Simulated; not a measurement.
# Run report: YbO, geometry relaxation (part 1 of 2)

System: YbO (Fm-3m, 2 atoms in the cell).
Method: DFT PBE, scalar-relativistic, plane waves, PAW, no spin polarisation.

The structure was built on a prototype by a generator; it need not be a known phase. Figures and captions count atoms from 1; the log counts them from 0 in places.

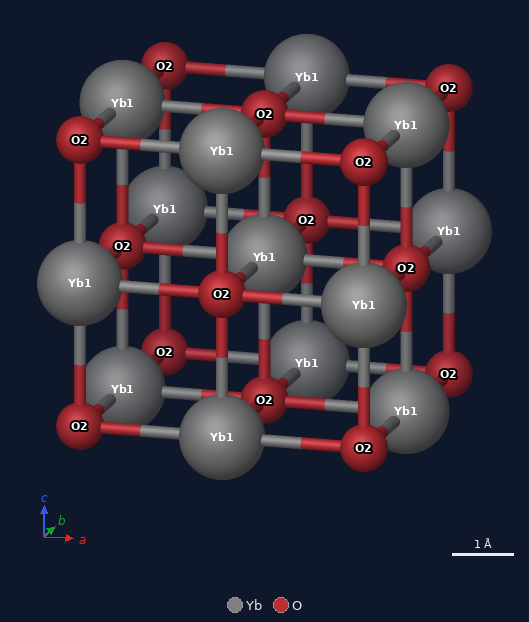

The input geometry (ball-and-stick view of the cell 4 times as large as that of the calculation, set on its symmetry axes, seen slightly off an axis; atoms are numbered from 1 in the order of the input). An atom can appear more than once, as a periodic image. Near neighbours in the periodic cell (some may lie outside the picture): Yb has 6 O at 2.43 Å; O has 6 Yb at 2.43 Å.

Input
```yaml
crystal:
  lattice:
    - [0.0, 2.4299996048, 2.4299996048]
    - [2.4299996048, 0.0, 2.4299996048]
    - [2.4299996048, 2.4299996048, 0.0]
  atoms:
    - { symbol: Yb, position: [0.5, 0.5, 0.5] }
    - { symbol: O, position: [0.0, 0.0, 0.0] }
basis:
  ecutwfc: 420
kpoints:
  mp_grid: { grid: [14, 14, 14] }
hamiltonian:
  xc: pbe
scf:
  occupations: { method: gaussian, width: 0.1 }
output:
  forces: true
  stress: true
  eigenvalues: true
relax:
  adjacent_minimum: "off"
  f_tol: 0.005
  max_steps: 80
  cell: { stress_tol: 0.05 }
```

Hardware: 4 threads of Arm Neoverse V1, 24 GiB of memory available, shared host.

Launch command:
```bash
dft run input.yaml --threads 4 --pin off --max-ram 10240MiB --backend cpu --events-out ev --progress --plain --runs-dir out
```

Output
```
Engine: dft, aarch64-unknown-linux-gnu
Pseudopotentials: kind: paw
Pseudopotential: Yb, paw, valence charge 24, recommended cutoff 420 eV (normal), Yb.paw
Pseudopotential: O, paw, valence charge 6, recommended cutoff 420 eV (normal), O.paw
Functional definition: PBE
  parameter kappa = 0.804
  parameter beta = 0.06672455060314922
  exchange = pbe_x(kappa = kappa, mu = beta*pi^2/3)
  correlation = pbe_c(beta = beta)
Crystal: 2 atoms, lattice volume = 28.698 Å³
Basis set: ecut = 420 eV, 537 PW (Γ), exchange–correlation on 48×48×48 points (8 copies of the dense FFT grid, shifted against one another)
Bands: 19, of which v1, the nominal top of the filled ones, is band 15 counted from 1 (14 counted from 0)
Symmetry: 48 space group operations
Space group: Fm-3m (ITA 225), of the structure as read, at distance tolerance 3.1e-5 Å
k-points: 104 of 2744
Non-local potential: Yb, projectors of the file, l = 0: 3, l = 1: 2, l = 2: 2, l = 3: 3
Non-local potential: O, projectors of the file, l = 0: 2, l = 1: 2, l = 2: 1
PAW form: soft (Blöchl's): semilocal exchange-correlation on the pseudo side does not see the compensation charge
PAW one-centre angular grid: Yb, 590 points (default); XC on 64 Gauss nodes
PAW one-centre angular grid: O, 110 points (default); XC on 64 Gauss nodes
Initial density: superposition of atomic densities (neutral atoms: chi_scale 0, normalization atom), corrected by the library's trained network
Initial wavefunctions: pseudopotential atomic-orbital guess
Functional: x = pbe(κ = 0.804, μ = 0.2195149727645171), c = pbe(β = 0.06672455060314922)
SCF iter   1: F=—  HF=-14365.646217 eV  |F-HF|=—  |Δ(HF+E_count)|=         —  Δρ=6.48e-3  dr2=1.03e-2  ethr=1.77e-3  ⟨swp⟩=5.5  Hψ=9823  notcnv=0
preconditioner: auto → Kerker (q_TF=auto, 2.749 Å⁻¹)  [metal: Δε(μ)=0.011 eV  Ē_g=12.043 eV  σ=0.100 eV  W_gap=0.06  n_scr=14 (ndim 8)  ℏωp=36.7 eV  f_vac=0.000  D(μ)=1.14/eV (n_scr^D=14)]
SCF iter   2: F=—  HF=-14365.642183 eV  |F-HF|=—  |Δ(HF+E_count)|=   4.03e-3  Δρ=2.35e-3  dr2=1.59e-3  ethr=3.43e-5  ⟨swp⟩=2.2  Hψ=4294  notcnv=0
SCF iter   3: F=—  HF=-14365.641914 eV  |F-HF|=—  |Δ(HF+E_count)|=   2.69e-4  Δρ=1.31e-3  dr2=5.66e-4  ethr=5.32e-6  ⟨swp⟩=1.1  Hψ=1997  notcnv=0
SCF iter   4: F=—  HF=-14365.641751 eV  |F-HF|=—  |Δ(HF+E_count)|=   1.63e-4  Δρ=3.26e-4  dr2=3.12e-5  ethr=1.89e-6  ⟨swp⟩=2.6  Hψ=3476  notcnv=0
SCF iter   5: F=—  HF=-14365.641772 eV  |F-HF|=—  |Δ(HF+E_count)|=   2.10e-5  Δρ=1.18e-4  dr2=5.23e-6  ethr=1.04e-7  ⟨swp⟩=2.1  Hψ=3392  notcnv=0
SCF iter   6: F=—  HF=-14365.641771 eV  |F-HF|=—  |Δ(HF+E_count)|=   1.17e-6  Δρ=4.94e-5  dr2=4.80e-7  ethr=1.74e-8  ⟨swp⟩=2.0  Hψ=3247  notcnv=0
SCF iter   7: F=—  HF=-14365.641771 eV  |F-HF|=—  |Δ(HF+E_count)|=   4.86e-8  Δρ=8.05e-6  dr2=6.68e-9  ethr=3.33e-10  ⟨swp⟩=6.8  Hψ=10727  notcnv=0
SCF iter   8: F=-14365.641771 eV  HF=-14365.641771 eV  |F-HF|=2.69e-9  |Δ(HF+E_count)|=   3.12e-9  Δρ=2.40e-6  dr2=9.89e-10  ethr=2.23e-11  ⟨swp⟩=4.7  Hψ=7552  notcnv=0
SCF 1 converged in 8 iterations: F = -14365.641771 eV  dr2 = 9.89e-10
  greatest PAW one-centre occupation: 0.996 electrons in one spin orbital (limit 2), on the Yb atom at site 0 (counted from 0), in its partial waves of l = 0
relax step   1: F+E_penalty+E_count = -14365.64177114 eV  Δ(F+E_penalty+E_count) = +0.000e0 eV  max|allowed force component| = 5.220e-29 eV/Å  Δτ_max = 0.0000 Å  P = -2.706 GPa  Ω = 28.698 Å³  (8 SCF iters, dr2 threshold 1.00e-7 eV, accepted)
Crystal: 2 atoms, lattice volume = 27.783 Å³
Initial density: handed on by an earlier stage of this run
Initial wavefunctions: those handed on with the density
iter 1 solved again at ethr=1.10e-4 eV; its pass at ethr=3.10e-3 eV (dr2=3.30e-2 eV) is discarded
SCF iter   1: F=—  HF=-14365.655057 eV  |F-HF|=—  |Δ(HF+E_count)|=         —  Δρ=1.22e-2  dr2=3.27e-2  ethr=1.10e-4  ⟨swp⟩=1.4  Hψ=12012  notcnv=0
preconditioner: auto → Kerker (q_TF=auto, 2.763 Å⁻¹)  [metal: Δε(μ)=0.018 eV  Ē_g=12.121 eV  σ=0.100 eV  W_gap=0.10  n_scr=14 (ndim 8)  ℏωp=37.3 eV  f_vac=0.000  D(μ)=1.47/eV (n_scr^D=14)]
SCF iter   2: F=—  HF=-14365.650884 eV  |F-HF|=—  |Δ(HF+E_count)|=   4.17e-3  Δρ=4.75e-3  dr2=5.68e-3  ethr=1.09e-4  ⟨swp⟩=2.0  Hψ=2621  notcnv=0
SCF iter   3: F=—  HF=-14365.650130 eV  |F-HF|=—  |Δ(HF+E_count)|=   7.54e-4  Δρ=1.55e-3  dr2=7.26e-4  ethr=1.89e-5  ⟨swp⟩=1.9  Hψ=2558  notcnv=0
SCF iter   4: F=—  HF=-14365.649941 eV  |F-HF|=—  |Δ(HF+E_count)|=   1.89e-4  Δρ=3.30e-4  dr2=3.72e-5  ethr=2.42e-6  ⟨swp⟩=2.1  Hψ=3169  notcnv=0
SCF iter   5: F=—  HF=-14365.649969 eV  |F-HF|=—  |Δ(HF+E_count)|=   2.83e-5  Δρ=1.84e-4  dr2=4.97e-6  ethr=1.24e-7  ⟨swp⟩=2.0  Hψ=3530  notcnv=0
SCF iter   6: F=—  HF=-14365.649969 eV  |F-HF|=—  |Δ(HF+E_count)|=   6.65e-7  Δρ=6.06e-5  dr2=1.19e-6  ethr=1.66e-8  ⟨swp⟩=2.0  Hψ=3362  notcnv=0
SCF iter   7: F=—  HF=-14365.649968 eV  |F-HF|=—  |Δ(HF+E_count)|=   7.79e-8  Δρ=3.17e-5  dr2=3.05e-7  ethr=3.95e-9  ⟨swp⟩=2.0  Hψ=2763  notcnv=0
SCF iter   8: F=-14365.649968 eV  HF=-14365.649968 eV  |F-HF|=3.75e-8  |Δ(HF+E_count)|=   1.45e-8  Δρ=6.01e-6  dr2=1.10e-8  ethr=6.67e-10  ⟨swp⟩=6.1  Hψ=10100  notcnv=0
SCF 2 converged in 8 iterations: F = -14365.649968 eV  dr2 = 1.10e-8
  greatest PAW one-centre occupation: 0.997 electrons in one spin orbital (limit 2), on the Yb atom at site 0 (counted from 0), in its partial waves of l = 0
relax step   2: F+E_penalty+E_count = -14365.64996841 eV  Δ(F+E_penalty+E_count) = -8.197e-3 eV  max|allowed force component| = 8.204e-29 eV/Å  Δτ_max = 0.0000 Å  P = +0.881 GPa  Ω = 27.783 Å³  energy of the carried Pulay correction = +2.743e-3 eV  (8 SCF iters, dr2 threshold 2.00e-7 eV, accepted)
Crystal: 2 atoms, lattice volume = 28.002 Å³
iter 1 solved again at ethr=9.22e-6 eV; its pass at ethr=3.10e-3 eV (dr2=2.76e-3 eV) is discarded
SCF iter   1: F=—  HF=-14365.650180 eV  |F-HF|=—  |Δ(HF+E_count)|=         —  Δρ=2.94e-3  dr2=1.95e-3  ethr=9.22e-6  ⟨swp⟩=2.0  Hψ=10455  notcnv=0
preconditioner: auto → Kerker (q_TF=auto, 2.760 Å⁻¹)  [metal: Δε(μ)=0.072 eV  Ē_g=12.148 eV  σ=0.100 eV  W_gap=0.38  n_scr=14 (ndim 8)  ℏωp=37.1 eV  f_vac=0.000  D(μ)=1.17/eV (n_scr^D=14)]
SCF iter   2: F=—  HF=-14365.649932 eV  |F-HF|=—  |Δ(HF+E_count)|=   2.48e-4  Δρ=1.19e-3  dr2=3.61e-4  ethr=6.50e-6  ⟨swp⟩=1.3  Hψ=2404  notcnv=0
SCF iter   3: F=—  HF=-14365.649884 eV  |F-HF|=—  |Δ(HF+E_count)|=   4.83e-5  Δρ=2.94e-4  dr2=2.73e-5  ethr=1.20e-6  ⟨swp⟩=2.1  Hψ=2701  notcnv=0
SCF iter   4: F=—  HF=-14365.649881 eV  |F-HF|=—  |Δ(HF+E_count)|=   2.69e-6  Δρ=8.17e-5  dr2=1.85e-6  ethr=9.11e-8  ⟨swp⟩=2.0  Hψ=3224  notcnv=0
SCF iter   5: F=—  HF=-14365.649882 eV  |F-HF|=—  |Δ(HF+E_count)|=   9.64e-7  Δρ=4.16e-5  dr2=2.97e-7  ethr=6.16e-9  ⟨swp⟩=2.1  Hψ=3485  notcnv=0
SCF iter   6: F=—  HF=-14365.649882 eV  |F-HF|=—  |Δ(HF+E_count)|=   1.69e-8  Δρ=1.26e-5  dr2=5.19e-8  ethr=6.67e-10  ⟨swp⟩=6.3  Hψ=10074  notcnv=0
SCF iter   7: F=-14365.649882 eV  HF=-14365.649882 eV  |F-HF|=3.07e-10  |Δ(HF+E_count)|=   8.30e-9  Δρ=3.64e-6  dr2=2.56e-9  ethr=1.73e-10  ⟨swp⟩=5.2  Hψ=8249  notcnv=0
SCF 3 converged in 7 iterations: F = -14365.649882 eV  dr2 = 2.56e-9
relax step   3: F+E_penalty+E_count = -14365.64988196 eV  Δ(F+E_penalty+E_count) = +8.645e-5 eV  max|allowed force component| = 2.255e-29 eV/Å  Δτ_max = 0.0000 Å  P = -0.027 GPa  Ω = 28.002 Å³  energy of the carried Pulay correction = +2.078e-3 eV  (7 SCF iters, dr2 threshold 2.00e-7 eV, accepted)
Initial wavefunctions: pseudopotential atomic-orbital guess (no wavefunctions were taken with the density)
iter 1 solved again at ethr=5.46e-8 eV; its pass at ethr=3.10e-3 eV (dr2=1.64e-5 eV) is discarded
SCF iter   1: F=—  HF=-14365.648080 eV  |F-HF|=—  |Δ(HF+E_count)|=         —  Δρ=1.69e-4  dr2=1.29e-6  ethr=5.46e-8  ⟨swp⟩=4.6  Hψ=17240  notcnv=0
preconditioner: auto → Kerker (q_TF=auto, 2.760 Å⁻¹)  [metal: Δε(μ)=0.062 eV  Ē_g=12.135 eV  σ=0.100 eV  W_gap=0.34  n_scr=14 (ndim 8)  ℏωp=37.1 eV  f_vac=0.000  D(μ)=1.24/eV (n_scr^D=14)]
SCF iter   2: F=—  HF=-14365.648086 eV  |F-HF|=—  |Δ(HF+E_count)|=   5.15e-6  Δρ=8.40e-5  dr2=3.04e-7  ethr=4.30e-9  ⟨swp⟩=2.1  Hψ=2865  notcnv=0
SCF iter   3: F=—  HF=-14365.648086 eV  |F-HF|=—  |Δ(HF+E_count)|=   5.26e-7  Δρ=1.69e-5  dr2=3.85e-8  ethr=1.01e-9  ⟨swp⟩=2.6  Hψ=3648  notcnv=0
SCF iter   4: F=—  HF=-14365.648086 eV  |F-HF|=—  |Δ(HF+E_count)|=   1.92e-8  Δρ=2.39e-6  dr2=8.33e-10  ethr=1.28e-10  ⟨swp⟩=2.1  Hψ=3514  notcnv=0
SCF iter   5: F=—  HF=-14365.648086 eV  |F-HF|=—  |Δ(HF+E_count)|=  6.91e-11  Δρ=6.66e-7  dr2=5.74e-11  ethr=2.78e-12  ⟨swp⟩=2.0  Hψ=3546  notcnv=0
SCF iter   6: F=-14365.648086 eV  HF=-14365.648086 eV  |F-HF|=3.64e-12  |Δ(HF+E_count)|=  1.13e-10  Δρ=1.40e-7  dr2=2.62e-12  ethr=1.00e-12  ⟨swp⟩=7.3  Hψ=11379  notcnv=0
SCF 4 converged in 6 iterations: F = -14365.648086 eV  dr2 = 2.62e-12
relax step   4: F+E_penalty+E_count = -14365.64808616 eV  Δ(F+E_penalty+E_count) = +1.796e-3 eV  max|allowed force component| = 1.519e-29 eV/Å  Δτ_max = 0.0000 Å  P = -0.149 GPa  Ω = 28.002 Å³  stress off target by 1.49e-1 GPa  SCF on the basis re-selected at this cell (its energy is not comparable with the rows above)  (6 SCF iters)
basis re-selected at this cell: Δ(F+E_penalty+E_count) = +1.796e-3 eV, ΔP = -0.122 GPa vs the last step (what re-selecting the basis moved, of the pressure what is left beyond the Pulay correction that the steps carried, after the strain that the cell walked since its last selection, with what the two solves' SCF thresholds leave and, on support functions, any second-order correction that the steps lacked; it is no measure of the basis error at this ecutwfc). This SCF's stress stands 1.49e-1 GPa from its target on what of the cell is left free (relax.cell.stress_tol is 5.00e-2 GPa) and its largest allowed force component is 1.52e-29 eV/Å (relax.f_tol is 5.00e-3 eV/Å): not within both, so this SCF does not close the relaxation
Crystal: 2 atoms, lattice volume = 27.966 Å³
iter 1 solved again at ethr=2.43e-7 eV; its pass at ethr=3.10e-3 eV (dr2=7.29e-5 eV) is discarded
SCF iter   1: F=—  HF=-14365.648214 eV  |F-HF|=—  |Δ(HF+E_count)|=         —  Δρ=4.82e-4  dr2=5.21e-5  ethr=2.43e-7  ⟨swp⟩=2.0  Hψ=10272  notcnv=0
preconditioner: auto → Kerker (q_TF=auto, 2.760 Å⁻¹)  [metal: Δε(μ)=0.062 eV  Ē_g=12.139 eV  σ=0.100 eV  W_gap=0.34  n_scr=14 (ndim 8)  ℏωp=37.2 eV  f_vac=0.000  D(μ)=1.25/eV (n_scr^D=14)]
SCF iter   2: F=—  HF=-14365.648212 eV  |F-HF|=—  |Δ(HF+E_count)|=   2.31e-6  Δρ=1.95e-4  dr2=9.65e-6  ethr=1.74e-7  ⟨swp⟩=1.3  Hψ=2251  notcnv=0
SCF iter   3: F=—  HF=-14365.648211 eV  |F-HF|=—  |Δ(HF+E_count)|=   1.39e-6  Δρ=5.28e-5  dr2=8.59e-7  ethr=3.22e-8  ⟨swp⟩=2.1  Hψ=2702  notcnv=0
SCF iter   4: F=—  HF=-14365.648210 eV  |F-HF|=—  |Δ(HF+E_count)|=   1.73e-7  Δρ=1.44e-5  dr2=5.43e-8  ethr=2.86e-9  ⟨swp⟩=2.2  Hψ=3304  notcnv=0
iter 5 did not close the SCF: its close was put off for the readings that it lacked (scf_convergence_deferred on its scf_iter line)
SCF iter   5: F=-14365.648210 eV  HF=-14365.648210 eV  |F-HF|=3.33e-9  |Δ(HF+E_count)|=   2.87e-8  Δρ=5.64e-6  dr2=5.52e-9  ethr=1.81e-10  ⟨swp⟩=2.0  Hψ=3538  notcnv=0
SCF iter   6: F=-14365.648210 eV  HF=-14365.648210 eV  |F-HF|=5.00e-9  |Δ(HF+E_count)|=  4.69e-10  Δρ=2.26e-6  dr2=1.63e-9  ethr=1.84e-11  ⟨swp⟩=3.2  Hψ=8763  notcnv=0
SCF 5 converged in 6 iterations: F = -14365.648210 eV  dr2 = 1.63e-9
```

The PBE cell relaxation behind this (2 atoms in its input) took 6.4 s (wall time) on 4 threads of Arm Neoverse V1. The machine was shared, and the program was a development build.
